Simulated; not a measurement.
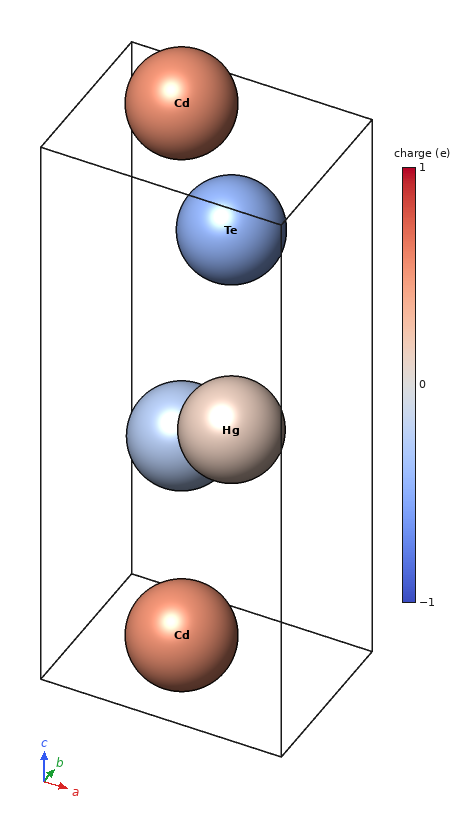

An orthographic spheres-only view of the structure, slightly off an axis. One simulation cell is outlined, and atoms on its boundary appear in each equivalent place. The atoms of this CdHgTe2 cell are coloured by their Bader charge.

The calculation: DFT PBE, scalar-relativistic, plane waves, PAW, with a cutoff energy of 420 eV, k-grid 12×12×6, Gaussian smearing of 0.1 eV, no spin polarisation.

Interpret the colouring.

Most positive: Cd; most negative: Te. Charges: about Cd +0.5 e; Hg +0.1 e; Te -0.4 to -0.2 e.

The structure comes from a structure type filled with these elements by a generator (whether the compound takes this form wasn't checked). Earlier steps of the study, as a rule a relaxation of our own, may have changed the cell and positions, so they can lie some per cent off the listed ones. It was run through an electronic-structure code as a DFT input.

The PBE single point behind this (4 atoms in its input) took 4.5 min on one thread of Arm Neoverse V2, with a peak memory of 1 GiB. The host was shared, so the time is rough. The program was a development build.
